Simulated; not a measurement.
System: NdH3.

The calculation's input:

```
crystal:
  lattice:
    - [3.4686159617, 0.0, 0.0]
    - [0.0, 3.4686159617, 0.0]
    - [0.0, 0.0, 3.4686159617]
  atoms:
    - { symbol: Nd, position: [0.0, 0.0, 0.0] }
    - { symbol: H, position: [0.5, 0.5, 0.0] }
    - { symbol: H, position: [0.5, 0.0, 0.5] }
    - { symbol: H, position: [0.0, 0.5, 0.5] }
basis:
  ecutwfc: 660
kpoints:
  mp_grid: { grid: [10, 10, 10] }
hamiltonian:
  xc: pbe
  pseudopotentials:
    kind: paw
    paw: { Nd: "pseudopotentials/pbe/nc/lanthanide_3plus/Nd.nc.paw" }
scf:
  occupations: { method: gaussian, width: 0.01 }
output:
  forces: true
  stress: true
  eigenvalues: true
  write_density: true
  write_potential: true
  elf: true
  volumetric_format: npy
relax:
  adjacent_minimum: "off"
  f_tol: 0.01
  max_steps: 80
  cell: { stress_tol: 0.05 }
```

Run with:

```sh
dft run input.yaml --threads 1 --pin off --max-ram 2560MiB --backend cpu --events-out ev --progress --plain --runs-dir out
```

Below, planes, directions and counts refer to the conventional cell (a = 3.46 Å, b = 3.46 Å, c = 3.46 Å, α = 90.00°, β = 90.00°, γ = 90.00°).

Space group Pm-3m; a structure generated by program, which may or may not match a known phase; computed without spin polarisation; no Hubbard U on the f states and no spin–orbit coupling.

Level of theory: DFT PBE, scalar-relativistic, plane waves, PAW; 4f electrons in the core of a trivalent norm-conserving potential.

**Predict the valence pseudo-density and electron localisation function between the atoms.**

Nd–H (2.45 Å): the density is about 0.3 e/Å³ at the midpoint; the ELF climbs to about 1 towards the hydrogen (an ionic contact to a hydride ion).

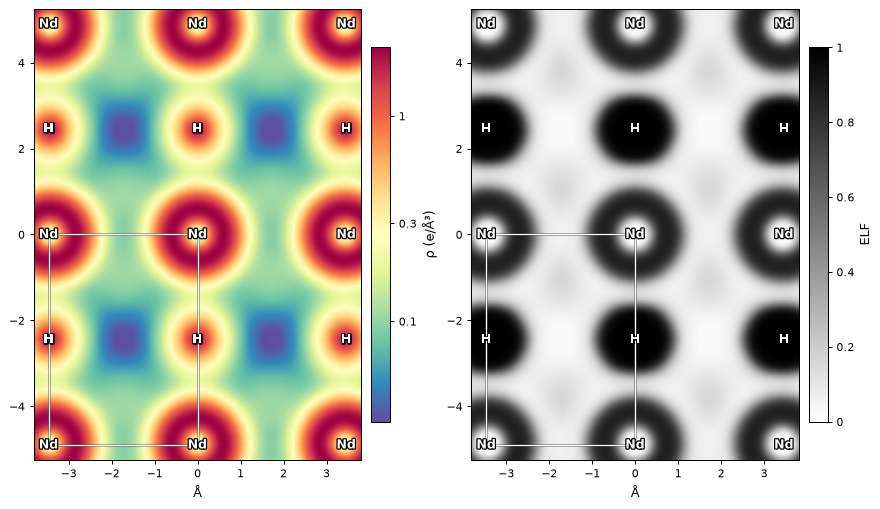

Computed valence pseudo-density and electron localisation function on the (101) plane of the conventional cell, in this order. 

Core electrons are replaced by pseudopotentials, and the valence fields are smoothed inside the atomic spheres.

The PBE cell relaxation behind this (4 atoms in its input) took 23 s on one thread of Intel Xeon at 2.5 GHz (Skylake/Cascade Lake), with a peak memory of 0.36 GiB. The host was shared, and the program was a development build.
